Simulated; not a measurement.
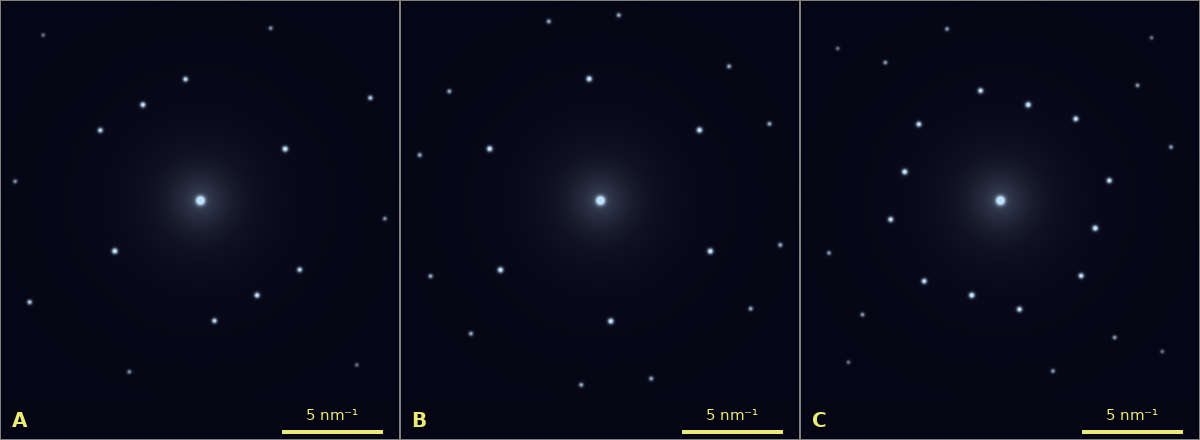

Computed electron diffraction patterns, 300 kV, single scattering only, B = 0.5 Å².

All three come from C, space group Pm-3n (No. 223), a = 4.028 Å. Structure: the input geometry of an electronic-structure calculation (not necessarily at equilibrium); the starting structure was generated, so it need not be a known form of this composition.

```csv
atom,site,symmetry,x,y,z
C,2a,m-3.,0.0000,0.0000,0.0000
C,6c,-4m.2,0.2500,0.0000,0.5000
```

Assign the zone axes [001], [111], [210] to A, B and C.

A is [210]: rectangular net of 0 0 1 (itself extinct) at d = 4.03 Å and 1 -2 0 at d = 1.80 Å, at 90.0°. B is [111]: hexagonal net of -1 0 1 (itself too weak to see) at d = 2.85 Å and 0 -1 1 (itself too weak to see) at d = 2.85 Å, at 60.0°. C is [001]: square net of 1 0 0 (itself extinct) at d = 4.03 Å and 0 1 0 (itself extinct) at d = 4.03 Å, at 90.0°.

The calculation behind this (8 atoms in its input) took 0.74 s of wall time on 4 threads of Arm Neoverse V1, with a peak memory of 0.34 GiB. The host was shared with other jobs. The program was a development build.
